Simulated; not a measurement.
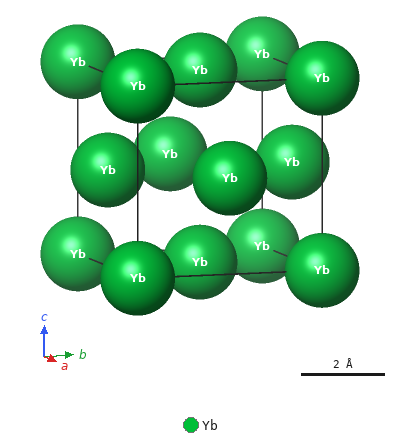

The starting structure (spheres-only view of the cell 4 times as large as that of the calculation, set on its symmetry axes, seen slightly off an axis). An atom can appear more than once, as a periodic image.

# Yb: geometry relaxation

System: Yb (Fm-3m, 1 atom in the cell).
Method: DFT, PBEsol, PAW with the program's default frozen-core files, scalar-relativistic, no spin polarisation.

The structure was built on a prototype by a generator; it need not be a known phase. Its volume is 0.81 times that of the source entry. It belongs to a series of runs on one base structure; here: fcc relaxed under pressure, PAW files.

### What the program printed
```
Engine: dft, x86_64-unknown-linux-gnu
Pseudopotentials: kind: paw
Pseudopotential: Yb, paw, valence charge 24, recommended cutoff 420 eV (normal), Yb.paw
Functional definition: PBEsol
  exchange = pbesol_x
  correlation = pbesol_c
Crystal: 1 atoms, lattice volume = 26.316 Å³
Basis set: ecut = 420 eV, 531 PW (Γ), exchange–correlation on 48×48×48 points (8 copies of the dense FFT grid, shifted against one another)
Bands: 16, of which v1, the nominal top of the filled ones, is band 12 counted from 1 (11 counted from 0)
Symmetry: 48 space group operations
Space group: Fm-3m (ITA 225), of the structure as read, at distance tolerance 3.0e-5 Å
k-points: 104 of 2744
Non-local potential: Yb, projectors of the file, l = 0: 3, l = 1: 2, l = 2: 2, l = 3: 3
PAW form: soft (Blöchl's): semilocal exchange-correlation on the pseudo side does not see the compensation charge
PAW frozen core: Yb, regenerated for the run's functional, and the local potential with it (the file was generated under x = pbe(κ = 0.804, μ = 0.2195149727645171), c = pbe(β = 0.06672455060314922))
PAW one-centre angular grid: Yb, 590 points (default); XC on 64 Gauss nodes
Initial density: superposition of atomic densities (neutral atoms: chi_scale 0, normalization atom), corrected by the library's trained network
Initial wavefunctions: pseudopotential atomic-orbital guess
Functional: x = pbesol(κ = 0.804, μ = 0.12345679012345678), c = pbesol(β = 0.046)
SCF iter   1: F=—  HF=-13676.434941 eV  |F-HF|=—  |Δ(HF+E_count)|=         —  Δρ=8.89e-3  dr2=1.75e-2  ethr=1.77e-3  ⟨swp⟩=5.8  Hψ=8990  notcnv=0
preconditioner: auto → Kerker (q_TF=auto, 2.687 Å⁻¹)  [metal: Δε(μ)=0.024 eV  Ē_g=10.572 eV  σ=0.100 eV  W_gap=0.06  n_scr=14 (ndim 8)  ℏωp=34.0 eV  f_vac=0.000  D(μ)=2.05/eV (n_scr^D=14)]
SCF iter   2: F=—  HF=-13676.431810 eV  |F-HF|=—  |Δ(HF+E_count)|=   3.13e-3  Δρ=4.54e-3  dr2=4.72e-3  ethr=7.31e-5  ⟨swp⟩=1.9  Hψ=3149  notcnv=0
SCF iter   3: F=—  HF=-13676.431303 eV  |F-HF|=—  |Δ(HF+E_count)|=   5.07e-4  Δρ=3.91e-4  dr2=4.70e-5  ethr=1.97e-5  ⟨swp⟩=1.4  Hψ=1919  notcnv=0
SCF iter   4: F=—  HF=-13676.431306 eV  |F-HF|=—  |Δ(HF+E_count)|=   2.67e-6  Δρ=2.73e-4  dr2=2.33e-5  ethr=1.96e-7  ⟨swp⟩=2.2  Hψ=2924  notcnv=0
SCF iter   5: F=—  HF=-13676.431300 eV  |F-HF|=—  |Δ(HF+E_count)|=   5.99e-6  Δρ=1.13e-4  dr2=3.41e-6  ethr=9.72e-8  ⟨swp⟩=2.5  Hψ=3096  notcnv=0
SCF iter   6: F=—  HF=-13676.431299 eV  |F-HF|=—  |Δ(HF+E_count)|=   4.51e-7  Δρ=6.00e-5  dr2=8.10e-7  ethr=1.42e-8  ⟨swp⟩=2.2  Hψ=2854  notcnv=0
SCF iter   7: F=—  HF=-13676.431298 eV  |F-HF|=—  |Δ(HF+E_count)|=   9.16e-7  Δρ=3.75e-5  dr2=3.49e-7  ethr=3.37e-9  ⟨swp⟩=2.8  Hψ=3399  notcnv=0
SCF iter   8: F=-13676.431298 eV  HF=-13676.431298 eV  |F-HF|=1.96e-9  |Δ(HF+E_count)|=   2.68e-8  Δρ=2.24e-6  dr2=9.89e-10  ethr=4.17e-10  ⟨swp⟩=8.8  Hψ=12724  notcnv=0
SCF 1 converged in 8 iterations: F = -13676.431298 eV  dr2 = 9.89e-10
  greatest PAW one-centre occupation: 0.997 electrons in one spin orbital (limit 2), on the Yb atom at site 0 (counted from 0), in its partial waves of l = 0
relax step   1: F+E_penalty+E_count = -13676.43129818 eV  Δ(F+E_penalty+E_count) = +0.000e0 eV  max|allowed force component| = 0.000e0 eV/Å  Δτ_max = 0.0000 Å  P = +6.436 GPa  Ω = 26.316 Å³  (8 SCF iters, dr2 threshold 1.00e-7 eV, accepted)
Crystal: 1 atoms, lattice volume = 26.337 Å³
Initial density: handed on by an earlier stage of this run
Initial wavefunctions: those handed on with the density
iter 1 solved again at ethr=1.83e-7 eV; its pass at ethr=3.10e-3 eV (dr2=4.39e-5 eV) is discarded
SCF iter   1: F=—  HF=-13676.432128 eV  |F-HF|=—  |Δ(HF+E_count)|=         —  Δρ=4.58e-4  dr2=4.31e-5  ethr=1.83e-7  ⟨swp⟩=2.0  Hψ=9202  notcnv=0
preconditioner: auto → Kerker (q_TF=auto, 2.686 Å⁻¹)  [metal: Δε(μ)=0.033 eV  Ē_g=10.605 eV  σ=0.100 eV  W_gap=0.08  n_scr=14 (ndim 8)  ℏωp=33.9 eV  f_vac=0.000  D(μ)=1.83/eV (n_scr^D=14)]
SCF iter   2: F=—  HF=-13676.432126 eV  |F-HF|=—  |Δ(HF+E_count)|=   2.27e-6  Δρ=2.15e-4  dr2=9.98e-6  ethr=1.80e-7  ⟨swp⟩=1.0  Hψ=1664  notcnv=0
SCF iter   3: F=—  HF=-13676.432125 eV  |F-HF|=—  |Δ(HF+E_count)|=   9.87e-7  Δρ=2.14e-5  dr2=1.61e-7  ethr=4.16e-8  ⟨swp⟩=1.1  Hψ=1684  notcnv=0
SCF iter   4: F=—  HF=-13676.432125 eV  |F-HF|=—  |Δ(HF+E_count)|=   2.21e-7  Δρ=4.54e-6  dr2=4.07e-9  ethr=6.72e-10  ⟨swp⟩=2.1  Hψ=2963  notcnv=0
iter 5 did not close the SCF: its close was put off for the readings that it lacked (scf_convergence_deferred on its scf_iter line)
SCF iter   5: F=-13676.432125 eV  HF=-13676.432125 eV  |F-HF|=4.46e-10  |Δ(HF+E_count)|=   4.02e-9  Δρ=1.72e-6  dr2=1.08e-9  ethr=1.70e-11  ⟨swp⟩=2.2  Hψ=2941  notcnv=0
SCF iter   6: F=-13676.432125 eV  HF=-13676.432125 eV  |F-HF|=1.84e-10  |Δ(HF+E_count)|=  2.06e-10  Δρ=1.13e-6  dr2=3.85e-10  ethr=4.51e-12  ⟨swp⟩=6.8  Hψ=10533  notcnv=0
SCF 2 converged in 6 iterations: F = -13676.432125 eV  dr2 = 3.85e-10
relax step   2: F+E_penalty+E_count = -13676.43212510 eV  Δ(F+E_penalty+E_count) = -8.269e-4 eV  max|allowed force component| = 0.000e0 eV/Å  Δτ_max = 0.0000 Å  P = +6.404 GPa  Ω = 26.337 Å³  energy of the carried Pulay correction = -5.290e-6 eV  (6 SCF iters, dr2 threshold 3.29e-9 eV, accepted)
Initial wavefunctions: pseudopotential atomic-orbital guess (no wavefunctions were taken with the density)
iter 1 solved again at ethr=1.95e-8 eV; its pass at ethr=3.10e-3 eV (dr2=4.68e-6 eV) is discarded
SCF iter   1: F=—  HF=-13676.432130 eV  |F-HF|=—  |Δ(HF+E_count)|=         —  Δρ=1.52e-6  dr2=6.57e-10  ethr=1.95e-8  ⟨swp⟩=5.0  Hψ=15648  notcnv=0
preconditioner: auto → Kerker (q_TF=auto, 2.686 Å⁻¹)  [metal: Δε(μ)=0.033 eV  Ē_g=10.603 eV  σ=0.100 eV  W_gap=0.08  n_scr=14 (ndim 8)  ℏωp=33.9 eV  f_vac=0.000  D(μ)=1.84/eV (n_scr^D=14)]
SCF iter   2: F=—  HF=-13676.432130 eV  |F-HF|=—  |Δ(HF+E_count)|=   4.28e-7  Δρ=1.22e-6  dr2=4.05e-10  ethr=2.74e-12  ⟨swp⟩=4.0  Hψ=4685  notcnv=0
SCF iter   3: F=—  HF=-13676.432130 eV  |F-HF|=—  |Δ(HF+E_count)|=  2.24e-10  Δρ=6.23e-7  dr2=1.18e-10  ethr=1.69e-12  ⟨swp⟩=2.3  Hψ=3118  notcnv=0
SCF iter   4: F=—  HF=-13676.432130 eV  |F-HF|=—  |Δ(HF+E_count)|=  1.09e-11  Δρ=4.22e-7  dr2=5.77e-11  ethr=1.00e-12  ⟨swp⟩=1.0  Hψ=1664  notcnv=0
SCF iter   5: F=—  HF=-13676.432130 eV  |F-HF|=—  |Δ(HF+E_count)|=  1.82e-11  Δρ=1.04e-7  dr2=4.24e-12  ethr=1.00e-12  ⟨swp⟩=1.9  Hψ=2498  notcnv=0
SCF iter   6: F=-13676.432130 eV  HF=-13676.432130 eV  |F-HF|=1.82e-12  |Δ(HF+E_count)|=    0.00e0  Δρ=4.03e-8  dr2=6.16e-13  ethr=1.00e-12  ⟨swp⟩=6.9  Hψ=9084  notcnv=0
SCF 3 converged in 6 iterations: F = -13676.432130 eV  dr2 = 6.16e-13
relax step   3: F+E_penalty+E_count = -13676.43213026 eV  Δ(F+E_penalty+E_count) = -5.165e-6 eV  max|allowed force component| = 0.000e0 eV/Å  Δτ_max = 0.0000 Å  P = +6.404 GPa  Ω = 26.337 Å³  stress off target by 3.60e-3 GPa  SCF on the basis re-selected at this cell (its energy is not comparable with the rows above)  (6 SCF iters)
```

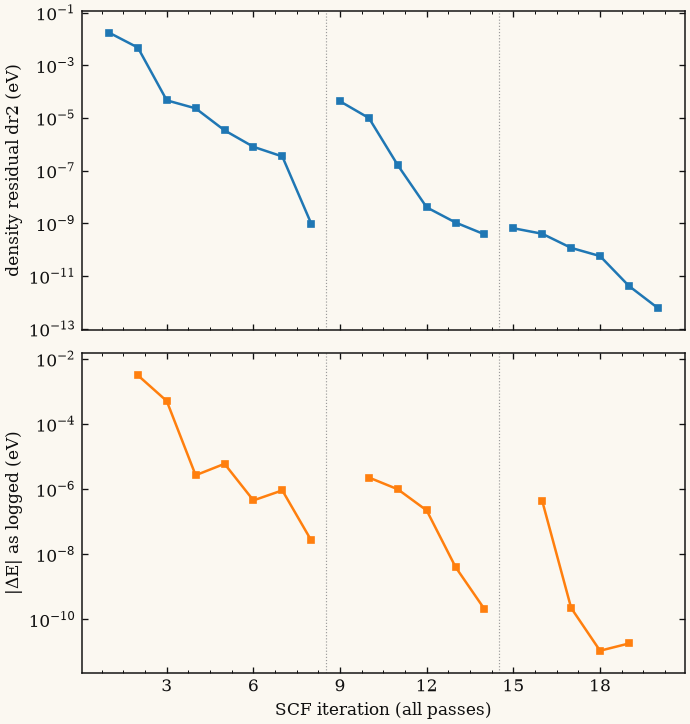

Convergence of the self-consistent field: density residual dr2 and size of the energy change against the SCF iteration. The dotted lines part the SCF passes of the relaxation: geometry steps, rejected trials and re-solves on a re-selected basis. The passes take 8, 6 and 6 iterations.

```
basis re-selected at this cell: Δ(F+E_penalty+E_count) = -5.165e-6 eV, ΔP = +0.000 GPa vs the last step (what re-selecting the basis moved, of the pressure what is left beyond the Pulay correction that the steps carried, after the strain that the cell walked since its last selection, with what the two solves' SCF thresholds leave and, on support functions, any second-order correction that the steps lacked; it is no measure of the basis error at this ecutwfc). This SCF's stress stands 3.60e-3 GPa from its target on what of the cell is left free (relax.cell.stress_tol is 3.00e-2 GPa) and its largest allowed force component is 0.00e0 eV/Å (relax.f_tol is 5.00e-3 eV/Å): within both
SCF converged after 6 iterations
Free energy (F): -13676.432130 eV
Harris-Foulkes:  -13676.432130 eV  (|F-HF|=1.82e-12)
Internal energy: -13676.353114 eV  (E = F + TS)
E sigma→0 (E₀):  -13676.392622 eV
Entropy (-TS):   -0.079017 eV (-79.017 meV/atom)
Fermi energy:    14.866644 eV
--- Per-component energies (eV) ---
  E_band       = 99.759117
  E_kinetic    = 362.923577
  E_local      = -5601.359611  (includes V_loc(G=0)·N_el)
  E_nonlocal   = 544.485376
  E_hartree    = 2438.953155
  E_xc         = -165.208103
  E_vxc        = -206.928058  (∫ρ·V_xc dr)
  E_paw        = -7231.363273  (= ΣΔE_a)
  E_vpaw       = 122.731569  (= ΣTr[D̂ρ^β])
  E_aug_tail   = 0.000003  (compensation charges beyond the density's cutoff)
  E_ewald      = -4025.913432
  E_core_change = 1.129194  (= ΣΔE_core)
  E_smearing   = -0.079017  (= −TS)
  E_closure    = 0.000000  (closes the sum)
  Σ components = -13676.432130   (vs F -13676.432130, Δ=0.00e0)
--- Forces (eV/Å), atoms counted from 1 ---
  atom   1  Yb     0.00000000    -0.00000000    -0.00000000
  max |Σ_I F_I| component: 2.10e-30 eV/Å
--- Stress (GPa, compression-positive) ---
        6.403599      -0.000000      -0.000000
       -0.000000       6.403599      -0.000000
       -0.000000      -0.000000       6.403599
  P = ⅓ Tr σ = 6.4036 GPa (64.036 kbar)
--- Band table (eV; the first three rows and the last of 104) ---
  k-point 0: bands = ["-36.6141", "-8.5076", "-8.5076", "-8.5076", "9.1157", "14.1011", "14.2637", "14.2637", "14.2637", "14.4465", "14.4465", "14.4465", "18.0260", "18.0260", "18.0260", "20.9487"]
  k-point 1: bands = ["-36.6108", "-8.5572", "-8.5136", "-8.5136", "9.2840", "14.1019", "14.2597", "14.2685", "14.2685", "14.4337", "14.4337", "14.4468", "17.8321", "18.1150", "18.1150", "20.8375"]
  k-point 2: bands = ["-36.6014", "-8.6937", "-8.5301", "-8.5301", "9.7646", "14.1057", "14.2485", "14.2820", "14.2820", "14.4019", "14.4019", "14.4477", "17.3667", "18.3150", "18.3150", "20.6367"]
  k-point 103: bands = ["-36.5238", "-9.1640", "-9.0456", "-8.8473", "14.0284", "14.2227", "14.2605", "14.2687", "14.3148", "14.3252", "14.3758", "14.6777", "15.6179", "16.3838", "18.9501", "23.8485"]
--- Relaxed structure (2 steps of the walk, 2 accepted, 1 SCFs on fresh bases) ---
  F+E_penalty+E_count = -13676.43213026 eV   max|allowed force component| = 0.000e0 eV/Å   (the final SCF, on the basis selected at the relaxed cell)
  cell:  # Å, volume = 26.3365 Å³
    - [-5.09537203289559e-35, 2.3614357574370333, 2.3614357574370333]
    - [2.3614357574370333, -5.73229353700754e-35, 2.3614357574370333]
    - [2.3614357574370333, 2.3614357574370333, -6.369215041119488e-36]
  atoms:
    - { symbol: Yb, position: [0.0, 0.0, 0.0] }
```

### File rho_z.tsv
```
# z_ang	rho[e/angstrom^3]
# format = dft-planar-average/11
# lattice	-0.000000000	2.361435757	2.361435757
# lattice	2.361435757	-0.000000000	2.361435757
# lattice	2.361435757	2.361435757	-0.000000000
# sites	1
# site	70	0.000000000	0.000000000	0.000000000
0.000000	2.761069e0
0.139149	2.595048e0
0.278298	2.160223e0
0.417447	1.607154e0
0.556596	1.088785e0
0.695745	6.941699e-1
0.834894	4.372755e-1
0.974043	2.872875e-1
1.113191	2.045701e-1
1.252340	1.597155e-1
1.391489	1.358491e-1
1.530638	1.243173e-1
1.669787	1.209109e-1
1.808936	1.243173e-1
1.948085	1.358491e-1
2.087234	1.597155e-1
2.226383	2.045701e-1
2.365532	2.872875e-1
2.504681	4.372755e-1
2.643830	6.941699e-1
2.782979	1.088785e0
2.922128	1.607154e0
3.061277	2.160223e0
3.200426	2.595048e0
```

### File v_z.tsv
```
# z_ang	v_es[eV]	v_tot[eV]
# format = dft-planar-average/11
# xc	pbesol
# density_cutoff_ev	1680
# datasets	Yb=:simpson_from_first_knot:soft:shift=-1272958
# lattice	-0.000000000	2.361435757	2.361435757
# lattice	2.361435757	-0.000000000	2.361435757
# lattice	2.361435757	2.361435757	-0.000000000
# sites	1
# site	70	0.000000000	0.000000000	0.000000000
0.000000	-7.480290e-1	-1.356215e1
0.139149	-4.022437e-1	-1.313581e1
0.278298	5.935302e-1	-1.189924e1
0.417447	2.121956e0	-9.980022e0
0.556596	4.014560e0	-7.567064e0
0.695745	6.096612e0	-4.869956e0
0.834894	8.221934e0	-2.090468e0
0.974043	1.026444e1	5.843455e-1
1.113191	1.207205e1	2.945732e0
1.252340	1.346787e1	4.773012e0
1.391489	1.435091e1	5.931626e0
1.530638	1.479467e1	6.489073e0
1.669787	1.493068e1	6.644275e0
1.808936	1.479467e1	6.489073e0
1.948085	1.435091e1	5.931626e0
2.087234	1.346787e1	4.773012e0
2.226383	1.207205e1	2.945732e0
2.365532	1.026444e1	5.843455e-1
2.504681	8.221934e0	-2.090468e0
2.643830	6.096612e0	-4.869956e0
2.782979	4.014560e0	-7.567064e0
2.922128	2.121956e0	-9.980022e0
3.061277	5.935302e-1	-1.189924e1
3.200426	-4.022437e-1	-1.313581e1
```

### Trajectory as extended XYZ (Å, eV, eV/Å), 3 frames, from step=1 to step=3
```
1
Lattice="0.0000 2.3608 2.3608 2.3608 0.0000 2.3608 2.3608 2.3608 0.0000" Properties=species:S:1:pos:R:3:forces:R:3 step=1 energy=-13676.43130 pressure_GPa=6.44
Yb    0.0000    0.0000    0.0000    0.0000   0.0000   0.0000
1
Lattice="0.0000 2.3614 2.3614 2.3614 0.0000 2.3614 2.3614 2.3614 0.0000" Properties=species:S:1:pos:R:3:forces:R:3 step=2 energy=-13676.43212 pressure_GPa=6.40
Yb    0.0000    0.0000    0.0000    0.0000   0.0000   0.0000
1
Lattice="0.0000 2.3614 2.3614 2.3614 0.0000 2.3614 2.3614 2.3614 0.0000" Properties=species:S:1:pos:R:3:forces:R:3 step=3 energy=-13676.43213 pressure_GPa=6.40
Yb    0.0000    0.0000    0.0000    0.0000   0.0000   0.0000
```

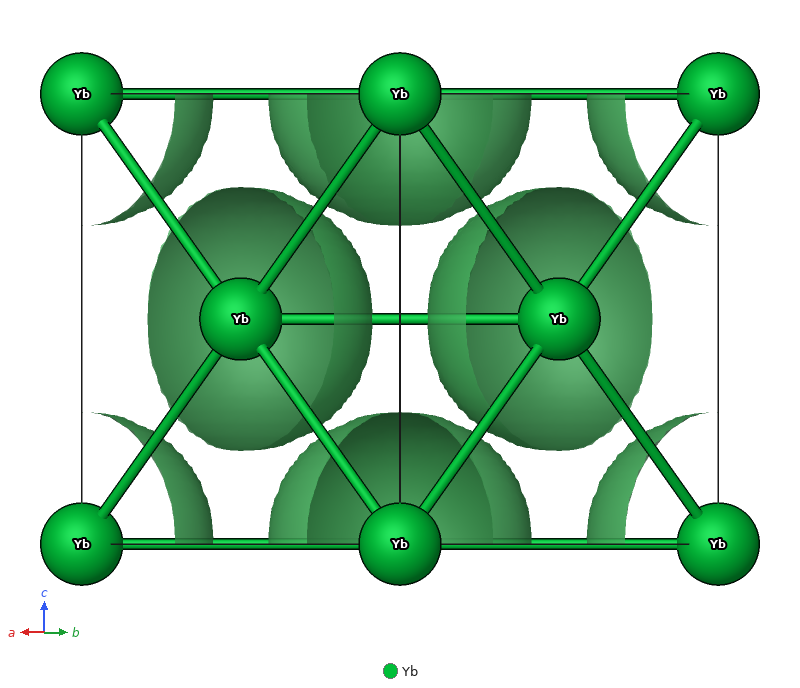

Isosurface of the valence electron density at 0.15 e/Å³ (green), seen along [110]. Sticks mark near contacts. The outline is the cell set on symmetry axes. At this value the density breaks into separate islands; it holds about 90 % of the electrons treated as valence (semicore included). It is pinched off along the Yb–Yb (3.34 Å) contacts. On the grid the lowest density along these lines, outside the cores, is 0.12 e/Å³ (Yb–Yb, 3.34 Å). The plotted fields are those of the smooth pseudo-waves, so they aren't physical inside the PAW spheres.

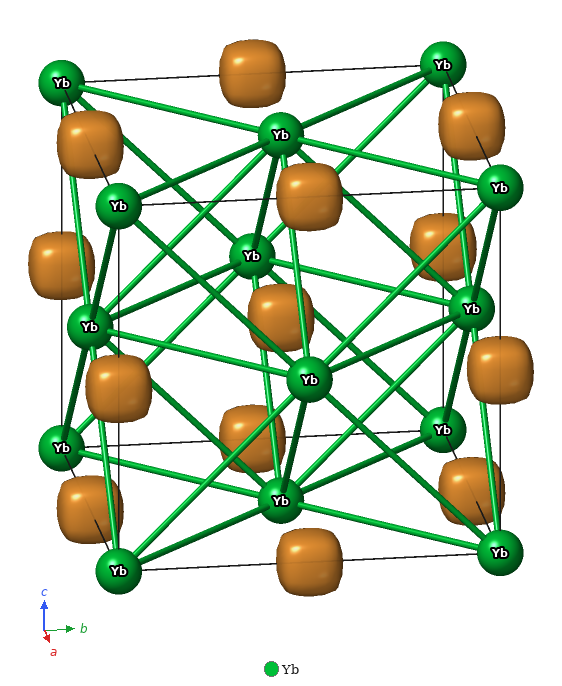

Isosurface of the ELF at 0.55 (orange), seen at an oblique angle. Only the valence region is drawn (cores and ρ < 0.01 e/Å³ removed). Sticks mark near contacts. The outline is the cell set on symmetry axes. Along the contacts the grid gives the following. Yb–Yb (3.34 Å): the ELF is about 0.15 at the midpoint (no localised pair between them).

The run was set up as follows.

### Input file
```yaml
crystal:
  lattice:
    - [0.0, 2.360814858, 2.360814858]
    - [2.360814858, 0.0, 2.360814858]
    - [2.360814858, 2.360814858, 0.0]
  atoms:
    - { symbol: Yb, position: [0.0, 0.0, 0.0] }
kpoints:
  mp_grid: { grid: [14, 14, 14] }
scf:
  occupations: { method: fermi_dirac, width: 0.1 }
hamiltonian:
  xc: pbesol
  pseudopotentials: { kind: paw }
output:
  forces: true
  stress: true
  eigenvalues: true
  write_density: true
  write_potential: true
  elf: true
  volumetric_format: npy
relax:
  f_tol: 0.005
  max_steps: 40
  cell: { p_target: 6.4, stress_tol: 0.03 }
```

Launch command:
```bash
dft run input.yaml --threads 2 --pin off --max-ram 7168MiB --backend cpu --events-out ev --progress --plain --runs-dir out
```

### Results in brief

```json
{"quantity": "outcome", "value": "converged"}
{"quantity": "space group (tolerance 0.01 Å)", "value": "Fm-3m (225)"}
{"quantity": "electrons treated", "value": "24"}
{"quantity": "free energy", "value": "−13676.4321 eV"}
{"quantity": "Fermi energy", "value": "14.867 eV"}
{"quantity": "pressure", "value": "6.40 GPa"}
{"quantity": "final volume", "value": "26.34 Å³"}
{"quantity": "largest force (length of the vector) at the end", "value": "under 0.001 eV/Å"}
{"quantity": "final cell", "value": "a = 3.340 Å, b = 3.340 Å, c = 3.340 Å, α = 60.00°, β = 60.00°, γ = 60.00°"}
{"quantity": "hardware", "value": "2 threads of AMD EPYC (Zen 3), 32 GiB of memory available, shared host"}
{"quantity": "wall time", "value": "4.8 s (CPU time 8.8 s)"}
{"quantity": "peak memory", "value": "0.41 GiB"}
```

The cell was relaxed to the target pressure of the input; what is minimised is then the enthalpy E + pV.
